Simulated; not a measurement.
**Geometry relaxation of AlGa₃N₄ (part 2 of 3)**

Continued. System: AlGa₃N₄ (I-42m, 8 atoms in the cell). Method: DFT, PBE, plane waves, PAW, no spin polarisation; cutoff 420 eV, 8×8×8 k-mesh, Fermi–Dirac smearing of 0.02 eV. The structure was built on a prototype by a generator; it need not be a known phase.

Geometry of the input (Å; fractional positions):
```
-2.0927  2.0927  4.1853
2.0927  -2.0927  4.1853
2.0927  2.0927  -4.1853
Al 0.0000  0.0000  0.0000
N  0.3750  0.3750  0.5000
Ga 0.7500  0.2500  0.5000
N  0.1250  0.6250  -0.0000
Ga 0.5000  0.5000  0.0000
N  0.8750  0.8750  0.5000
Ga 0.2500  0.7500  0.5000
N  0.6250  0.1250  0.0000
```

What the program printed, continued:
```
SCF iter   1: F=—  HF=-13427.891169 eV  |F-HF|=—  |Δ(HF+E_count)|=         —  Δρ=3.02e-3  dr2=9.74e-4  ethr=1.76e-6  ⟨swp⟩=2.3  Hψ=13983  notcnv=0
preconditioner: auto → Resta (q_TF=auto, 2.561 Å⁻¹)  ε∞=4.6  [insulator: Δε(μ)=2.219 eV  Ē_g=16.092 eV  σ=0.020 eV  W_gap=1.00  n_scr=30 (ndim 8)  ℏωp=30.7 eV  f_vac=0.000  D(μ)=0.00/eV (n_scr^D=0)  ε∞_Penn≈4.6]
SCF iter   2: F=—  HF=-13427.913155 eV  |F-HF|=—  |Δ(HF+E_count)|=   2.20e-2  Δρ=1.48e-3  dr2=1.79e-4  ethr=1.57e-6  ⟨swp⟩=2.0  Hψ=4273  notcnv=0
SCF iter   3: F=—  HF=-13427.920027 eV  |F-HF|=—  |Δ(HF+E_count)|=   6.87e-3  Δρ=5.67e-4  dr2=2.71e-5  ethr=2.88e-7  ⟨swp⟩=2.0  Hψ=3060  notcnv=0
SCF iter   4: F=—  HF=-13427.921059 eV  |F-HF|=—  |Δ(HF+E_count)|=   1.03e-3  Δρ=3.58e-5  dr2=4.14e-7  ethr=4.37e-8  ⟨swp⟩=2.0  Hψ=4130  notcnv=0
SCF iter   5: F=—  HF=-13427.921060 eV  |F-HF|=—  |Δ(HF+E_count)|=   1.01e-6  Δρ=1.56e-5  dr2=9.74e-8  ethr=6.68e-10  ⟨swp⟩=2.0  Hψ=4123  notcnv=0
SCF iter   6: F=—  HF=-13427.921061 eV  |F-HF|=—  |Δ(HF+E_count)|=   6.75e-7  Δρ=3.76e-6  dr2=1.46e-8  ethr=1.57e-10  ⟨swp⟩=3.0  Hψ=4130  notcnv=0
SCF iter   7: F=—  HF=-13427.921061 eV  |F-HF|=—  |Δ(HF+E_count)|=   9.65e-9  Δρ=9.67e-7  dr2=1.10e-9  ethr=2.36e-11  ⟨swp⟩=2.0  Hψ=3483  notcnv=0
SCF iter   8: F=-13427.921061 eV  HF=-13427.921061 eV  |F-HF|=0.00e0  |Δ(HF+E_count)|=  8.19e-10  Δρ=1.80e-7  dr2=3.49e-11  ethr=1.00e-12  ⟨swp⟩=4.1  Hψ=11145  notcnv=0
SCF 8 converged in 8 iterations: F = -13427.921061 eV  dr2 = 3.49e-11
relax step   8: F+E_penalty+E_count = -13427.92106073 eV  Δ(F+E_penalty+E_count) = -1.585e-1 eV  max|allowed force component| = 1.730e-3 eV/Å  Δτ_max = 0.0000 Å  P = +2.201 GPa  Ω = 90.711 Å³  stress off target by 2.20e0 GPa  SCF on the basis re-selected at this cell (its energy is not comparable with the rows above)  (8 SCF iters)
basis re-selected at this cell: Δ(F+E_penalty+E_count) = -1.585e-1 eV, ΔP = +2.200 GPa vs the last step (what re-selecting the basis moved, of the pressure what is left beyond the Pulay correction that the steps carried, after the strain that the cell walked since its last selection, with what the two solves' SCF thresholds leave and, on support functions, any second-order correction that the steps lacked; it is no measure of the basis error at this ecutwfc). The dense FFT grid was sized anew with the basis: this SCF ran on 40×40×40 points, the steps before it on 36×36×36, so part of this shift can come from that change (see relax.cell in the input reference). This SCF's stress stands 2.20e0 GPa from its target on what of the cell is left free (relax.cell.stress_tol is 5.00e-2 GPa) and its largest allowed force component is 1.73e-3 eV/Å (relax.f_tol is 5.00e-3 eV/Å): not within both, so this SCF does not close the relaxation
Crystal: 8 atoms, lattice volume = 91.703 Å³
iter 1 solved again at ethr=7.97e-6 eV; its pass at ethr=3.10e-3 eV (dr2=4.94e-3 eV) is discarded
SCF iter   1: F=—  HF=-13427.926571 eV  |F-HF|=—  |Δ(HF+E_count)|=         —  Δρ=2.17e-3  dr2=4.98e-3  ethr=7.97e-6  ⟨swp⟩=2.3  Hψ=10503  notcnv=0
preconditioner: auto → Resta (q_TF=auto, 2.556 Å⁻¹)  ε∞=4.6  [insulator: Δε(μ)=2.122 eV  Ē_g=16.009 eV  σ=0.020 eV  W_gap=1.00  n_scr=30 (ndim 8)  ℏωp=30.5 eV  f_vac=0.000  D(μ)=0.00/eV (n_scr^D=0)  ε∞_Penn≈4.6]
SCF iter   2: F=—  HF=-13427.925227 eV  |F-HF|=—  |Δ(HF+E_count)|=   1.34e-3  Δρ=4.85e-4  dr2=2.16e-4  ethr=7.97e-6  ⟨swp⟩=2.0  Hψ=3458  notcnv=0
SCF iter   3: F=—  HF=-13427.925231 eV  |F-HF|=—  |Δ(HF+E_count)|=   3.71e-6  Δρ=2.80e-4  dr2=6.21e-5  ethr=3.48e-7  ⟨swp⟩=1.7  Hψ=3469  notcnv=0
SCF iter   4: F=—  HF=-13427.925249 eV  |F-HF|=—  |Δ(HF+E_count)|=   1.85e-5  Δρ=6.16e-5  dr2=3.51e-6  ethr=1.00e-7  ⟨swp⟩=3.0  Hψ=4592  notcnv=0
SCF iter   5: F=-13427.925249 eV  HF=-13427.925248 eV  |F-HF|=3.39e-7  |Δ(HF+E_count)|=   1.04e-6  Δρ=3.13e-5  dr2=6.42e-7  ethr=1.29e-9  ⟨swp⟩=8.0  Hψ=17484  notcnv=0
SCF 9 converged in 5 iterations: F = -13427.925249 eV  dr2 = 6.42e-7
relax step   9: F+E_penalty+E_count = -13427.92524865 eV  Δ(F+E_penalty+E_count) = -4.188e-3 eV  max|allowed force component| = 1.605e-3 eV/Å  Δτ_max = 0.0001 Å  P = +0.207 GPa  Ω = 91.703 Å³  energy of the carried Pulay correction = -3.211e-3 eV  (5 SCF iters, dr2 threshold 8.00e-7 eV, accepted)
Crystal: 8 atoms, lattice volume = 91.809 Å³
iter 1 solved again at ethr=1.10e-7 eV; its pass at ethr=3.10e-3 eV (dr2=6.80e-5 eV) is discarded
SCF iter   1: F=—  HF=-13427.924957 eV  |F-HF|=—  |Δ(HF+E_count)|=         —  Δρ=2.54e-4  dr2=6.87e-5  ethr=1.10e-7  ⟨swp⟩=2.4  Hψ=9996  notcnv=0
preconditioner: auto → Resta (q_TF=auto, 2.555 Å⁻¹)  ε∞=4.6  [insulator: Δε(μ)=2.129 eV  Ē_g=16.003 eV  σ=0.020 eV  W_gap=1.00  n_scr=30 (ndim 8)  ℏωp=30.5 eV  f_vac=0.000  D(μ)=0.00/eV (n_scr^D=0)  ε∞_Penn≈4.6]
SCF iter   2: F=—  HF=-13427.924944 eV  |F-HF|=—  |Δ(HF+E_count)|=   1.31e-5  Δρ=6.28e-5  dr2=4.43e-6  ethr=1.10e-7  ⟨swp⟩=2.0  Hψ=3003  notcnv=0
SCF iter   3: F=—  HF=-13427.924944 eV  |F-HF|=—  |Δ(HF+E_count)|=   6.15e-7  Δρ=3.77e-5  dr2=1.36e-6  ethr=7.14e-9  ⟨swp⟩=1.9  Hψ=3114  notcnv=0
SCF iter   4: F=—  HF=-13427.924945 eV  |F-HF|=—  |Δ(HF+E_count)|=   7.15e-7  Δρ=1.03e-5  dr2=8.15e-8  ethr=1.75e-10  ⟨swp⟩=6.2  Hψ=15410  notcnv=0
SCF iter   5: F=-13427.924945 eV  HF=-13427.924945 eV  |F-HF|=7.46e-9  |Δ(HF+E_count)|=   4.93e-8  Δρ=3.87e-6  dr2=1.31e-8  ethr=1.31e-10  ⟨swp⟩=7.9  Hψ=14234  notcnv=0
SCF 10 converged in 5 iterations: F = -13427.924945 eV  dr2 = 1.31e-8
relax step  10: F+E_penalty+E_count = -13427.92494501 eV  Δ(F+E_penalty+E_count) = +3.036e-4 eV  max|allowed force component| = 1.095e-2 eV/Å  Δτ_max = 0.0006 Å  P = +0.002 GPa  Ω = 91.809 Å³  energy of the carried Pulay correction = -3.569e-3 eV  (5 SCF iters, dr2 threshold 1.08e-7 eV, accepted)
iter 1 solved again at ethr=8.28e-9 eV; its pass at ethr=3.10e-3 eV (dr2=5.13e-6 eV) is discarded
SCF iter   1: F=—  HF=-13427.924960 eV  |F-HF|=—  |Δ(HF+E_count)|=         —  Δρ=6.07e-5  dr2=5.51e-6  ethr=8.28e-9  ⟨swp⟩=2.0  Hψ=8542  notcnv=0
preconditioner: auto → Resta (q_TF=auto, 2.556 Å⁻¹)  ε∞=4.6  [insulator: Δε(μ)=2.130 eV  Ē_g=16.004 eV  σ=0.020 eV  W_gap=1.00  n_scr=30 (ndim 8)  ℏωp=30.5 eV  f_vac=0.000  D(μ)=0.00/eV (n_scr^D=0)  ε∞_Penn≈4.6]
SCF iter   2: F=—  HF=-13427.924962 eV  |F-HF|=—  |Δ(HF+E_count)|=   2.07e-6  Δρ=3.09e-5  dr2=1.45e-6  ethr=8.28e-9  ⟨swp⟩=2.1  Hψ=2689  notcnv=0
SCF iter   3: F=—  HF=-13427.924962 eV  |F-HF|=—  |Δ(HF+E_count)|=   4.37e-7  Δρ=7.14e-6  dr2=2.73e-8  ethr=2.34e-9  ⟨swp⟩=2.0  Hψ=3000  notcnv=0
SCF iter   4: F=-13427.924962 eV  HF=-13427.924962 eV  |F-HF|=2.55e-9  |Δ(HF+E_count)|=   1.78e-8  Δρ=1.94e-6  dr2=2.84e-9  ethr=1.21e-11  ⟨swp⟩=7.1  Hψ=12675  notcnv=0
SCF 11 converged in 4 iterations: F = -13427.924962 eV  dr2 = 2.84e-9
relax step  11: F+E_penalty+E_count = -13427.92496151 eV  Δ(F+E_penalty+E_count) = -1.651e-5 eV  max|allowed force component| = 7.819e-4 eV/Å  Δτ_max = 0.0005 Å  P = +0.002 GPa  Ω = 91.809 Å³  energy of the carried Pulay correction = -3.568e-3 eV  (4 SCF iters, dr2 threshold 7.49e-9 eV, accepted)
iter 1 solved again at ethr=4.25e-8 eV; its pass at ethr=3.10e-3 eV (dr2=2.64e-5 eV) is discarded
SCF iter   1: F=—  HF=-13427.926618 eV  |F-HF|=—  |Δ(HF+E_count)|=         —  Δρ=4.59e-4  dr2=4.88e-6  ethr=4.25e-8  ⟨swp⟩=3.0  Hψ=15883  notcnv=0
preconditioner: auto → Resta (q_TF=auto, 2.556 Å⁻¹)  ε∞=4.6  [insulator: Δε(μ)=2.131 eV  Ē_g=16.003 eV  σ=0.020 eV  W_gap=1.00  n_scr=30 (ndim 8)  ℏωp=30.5 eV  f_vac=0.000  D(μ)=0.00/eV (n_scr^D=0)  ε∞_Penn≈4.6]
SCF iter   2: F=—  HF=-13427.928086 eV  |F-HF|=—  |Δ(HF+E_count)|=   1.47e-3  Δρ=2.33e-4  dr2=1.33e-6  ethr=7.88e-9  ⟨swp⟩=2.4  Hψ=4020  notcnv=0
SCF iter   3: F=—  HF=-13427.928574 eV  |F-HF|=—  |Δ(HF+E_count)|=   4.89e-4  Δρ=3.92e-5  dr2=1.00e-7  ethr=2.14e-9  ⟨swp⟩=2.5  Hψ=4225  notcnv=0
SCF iter   4: F=—  HF=-13427.928588 eV  |F-HF|=—  |Δ(HF+E_count)|=   1.33e-5  Δρ=2.94e-6  dr2=3.20e-9  ethr=1.62e-10  ⟨swp⟩=2.0  Hψ=4115  notcnv=0
SCF iter   5: F=—  HF=-13427.928588 eV  |F-HF|=—  |Δ(HF+E_count)|=   7.14e-9  Δρ=1.21e-6  dr2=4.41e-10  ethr=5.17e-12  ⟨swp⟩=2.0  Hψ=4011  notcnv=0
SCF iter   6: F=—  HF=-13427.928588 eV  |F-HF|=—  |Δ(HF+E_count)|=   6.31e-9  Δρ=3.31e-7  dr2=1.11e-10  ethr=1.00e-12  ⟨swp⟩=6.2  Hψ=10485  notcnv=0
SCF iter   7: F=-13427.928588 eV  HF=-13427.928588 eV  |F-HF|=1.64e-11  |Δ(HF+E_count)|=  1.04e-10  Δρ=6.74e-8  dr2=3.03e-12  ethr=1.00e-12  ⟨swp⟩=5.0  Hψ=8931  notcnv=0
SCF 12 converged in 7 iterations: F = -13427.928588 eV  dr2 = 3.03e-12
relax step  12: F+E_penalty+E_count = -13427.92858769 eV  Δ(F+E_penalty+E_count) = -3.626e-3 eV  max|allowed force component| = 9.068e-4 eV/Å  Δτ_max = 0.0000 Å  P = +0.010 GPa  Ω = 91.809 Å³  stress off target by 9.86e-3 GPa  SCF on the basis re-selected at this cell (its energy is not comparable with the rows above)  (7 SCF iters)
```

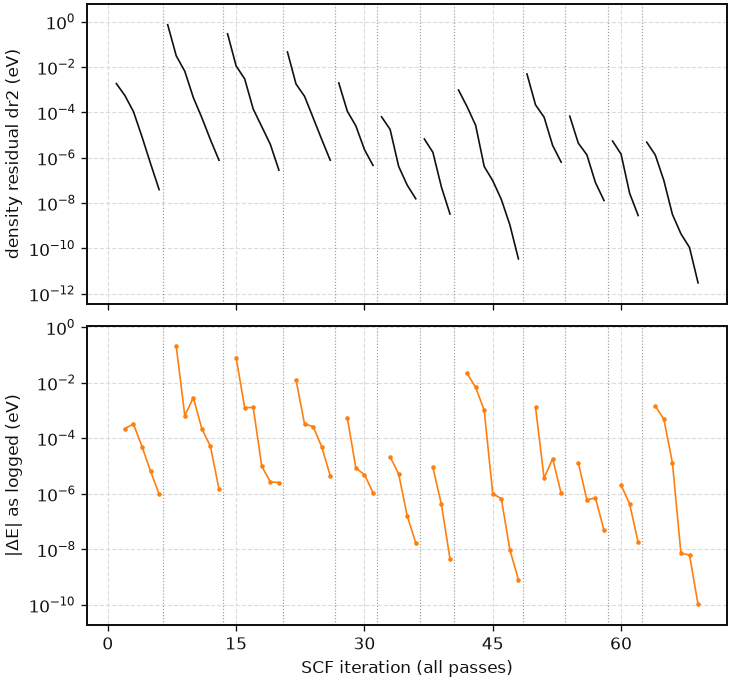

*Convergence of the self-consistent field: density residual dr2 and size of the energy change against the SCF iteration. The dotted lines part the SCF passes of the relaxation: geometry steps, rejected trials and re-solves on a re-selected basis.*

The 12 passes take 4 to 8 iterations each, 69 in all.

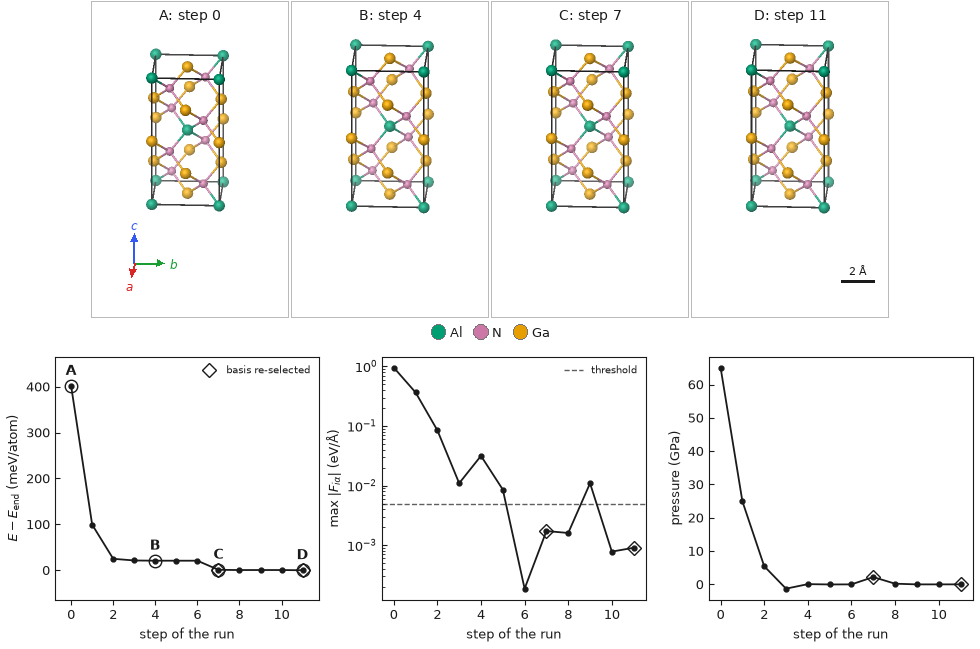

*Frames of the relaxation (ball-and-stick view of the cell 2 times as large as that of the calculation, set on its symmetry axes, seen at an oblique angle) above the curves, on which the letters mark them (the first geometry is step 0 here and step 1 in the log).*

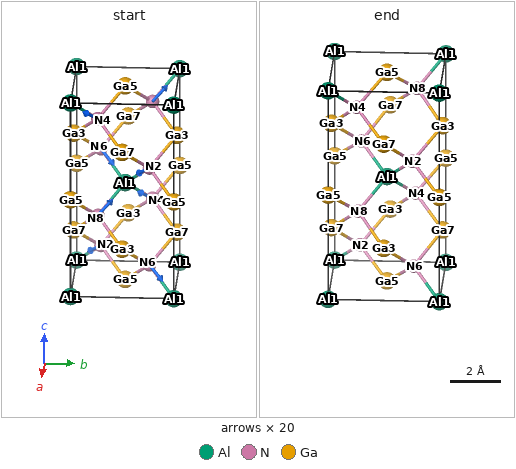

*Before (left) and after (right) the relaxation, at one scale (ball-and-stick view of the cell 2 times as large as that of the calculation, set on its symmetry axes, seen at an oblique angle). The blue arrows give the displacements (without the part carried along by the change of the cell), magnified 20 times.*

The largest moves relative to the cell, 0.049 Å, are those of N2, N4, N6 and N8. Ga and Al stay in place. The volume changes by +25.2 %, with a = b 4.185 → 4.512 Å (+7.8 %), c 8.371 → 9.020 Å (+7.8 %). Among the contacts that change: Ga3–N4 1.812 → 1.969 Å, Al1–N2 1.812 → 1.904 Å. Among the angles that change: N2–Ga5–N6 109.5° → 112.1°. The space group stays I-42m (No. 121). The energy falls by 401 meV per atom in 9 geometry steps. Largest force component: 0.95 eV/Å at the start, 0.00091 eV/Å at the end. Pressure: 65.09 GPa at the start and 0.01 GPa at the end. 1 further SCF at an unchanged geometry re-selected the plane-wave basis for the new cell. The energy change given includes the shifts at the re-selections in mid-walk, which come without any move. A last SCF at the same geometry on a re-selected plane-wave basis shifts the energy by −0.5 meV per atom. (Atoms are counted from 1 in the order of the input.)

```
basis re-selected at this cell: Δ(F+E_penalty+E_count) = -3.626e-3 eV, ΔP = +0.008 GPa vs the last step (what re-selecting the basis moved, of the pressure what is left beyond the Pulay correction that the steps carried, after the strain that the cell walked since its last selection, with what the two solves' SCF thresholds leave and, on support functions, any second-order correction that the steps lacked; it is no measure of the basis error at this ecutwfc). This SCF's stress stands 9.86e-3 GPa from its target on what of the cell is left free (relax.cell.stress_tol is 5.00e-2 GPa) and its largest allowed force component is 9.07e-4 eV/Å (relax.f_tol is 5.00e-3 eV/Å): within both
SCF converged after 7 iterations
Free energy (F): -13427.928588 eV
Harris-Foulkes:  -13427.928588 eV  (|F-HF|=1.64e-11)
Internal energy: -13427.928588 eV  (E = F + TS)
E sigma→0 (E₀):  -13427.928588 eV
Fermi energy:    9.721246 eV
--- Per-component energies (eV) ---
  E_band       = -34.022880
  E_kinetic    = 896.480429
  E_local      = -6560.472564  (includes V_loc(G=0)·N_el)
  E_nonlocal   = 1478.117539
  E_hartree    = 2997.936351
  E_xc         = -486.731151
  E_vxc        = -508.389818  (∫ρ·V_xc dr)
  E_paw        = -6956.140726  (= ΣΔE_a)
  E_vpaw       = -1335.631599  (= ΣTr[D̂ρ^β])
  E_aug_tail   = 0.000341  (compensation charges beyond the density's cutoff)
  E_ewald      = -4797.118807
  E_smearing   = -0.000000  (= −TS)
  E_closure    = -0.000000  (closes the sum)
  Σ components = -13427.928588   (vs F -13427.928588, Δ=0.00e0)
--- Forces (eV/Å), atoms counted from 1 ---
  atom   1  Al     0.00000000     0.00000000     0.00000000
  atom   2  N      0.00014330     0.00014330     0.00090681
  atom   3  Ga     0.00000000    -0.00000000     0.00000000
  atom   4  N     -0.00014330     0.00014330    -0.00090681
  atom   5  Ga     0.00000000     0.00000000    -0.00000000
  atom   6  N     -0.00014330    -0.00014330     0.00090681
  atom   7  Ga     0.00000000     0.00000000     0.00000000
  atom   8  N      0.00014330    -0.00014330    -0.00090681
  max |Σ_I F_I| component: 2.82e-18 eV/Å
--- Stress (GPa, compression-positive) ---
        0.009856      -0.000000       0.000000
        0.000000       0.009856      -0.000000
        0.000000      -0.000000       0.009663
  P = ⅓ Tr σ = 0.0098 GPa (0.098 kbar)
--- Band table (eV; the first three rows and the last of 59) ---
  k-point 0: bands = ["-6.8296", "-5.7255", "-5.7255", "-5.7223", "-4.5824", "-4.5824", "-4.5779", "-4.5201", "-4.4744", "-4.4422", "-4.4200", "-4.4200", "-4.3631", "-4.3431", "-4.3322", "-4.3029", "-2.8687", "-2.6634", "-2.6634", "2.8475", "3.3379", "3.8135", "4.9941", "5.3093", "5.3689", "5.3689", "6.2639", "6.2639", "8.6055", "8.6446", "8.6446", "10.7750", "12.0772", "14.8296", "14.8296", "15.2583", "16.9933", "18.7795", "19.0991"]
  k-point 1: bands = ["-6.7136", "-5.7528", "-5.7335", "-5.7230", "-4.5830", "-4.5777", "-4.5591", "-4.5029", "-4.4595", "-4.4499", "-4.4339", "-4.4276", "-4.3631", "-4.3605", "-4.3302", "-4.3120", "-2.8154", "-2.7999", "-2.7549", "2.9369", "3.1349", "3.5959", "4.9239", "5.0954", "5.6183", "6.1607", "6.2474", "6.4096", "7.6897", "8.4009", "8.6107", "11.5991", "12.6436", "14.9827", "15.0080", "15.6465", "16.5239", "17.7691", "18.7829"]
  k-point 2: bands = ["-6.4208", "-5.8197", "-5.7628", "-5.7312", "-4.5746", "-4.5658", "-4.5049", "-4.4850", "-4.4850", "-4.4520", "-4.4205", "-4.4054", "-4.3781", "-4.3433", "-4.3420", "-4.3160", "-3.0821", "-2.9538", "-2.7550", "2.5586", "2.7674", "3.3824", "4.6772", "5.7787", "5.8676", "6.3008", "6.7377", "7.0875", "7.1374", "7.7606", "8.4850", "12.8545", "13.6763", "15.3502", "15.5310", "15.6027", "15.8378", "17.0532", "18.2214"]
```

Cost: the PBE relaxation behind this (8 atoms in its input) needed 21 s of wall time on 4 threads of AMD EPYC 9R45 (Zen 5), with a peak memory of 0.59 GiB. Launch command: `dft run input.yaml --threads 4 --pin off --max-ram 6451MiB --backend cpu --events-out ev --progress --plain --runs-dir out`. The host was shared, and the program was a development build.
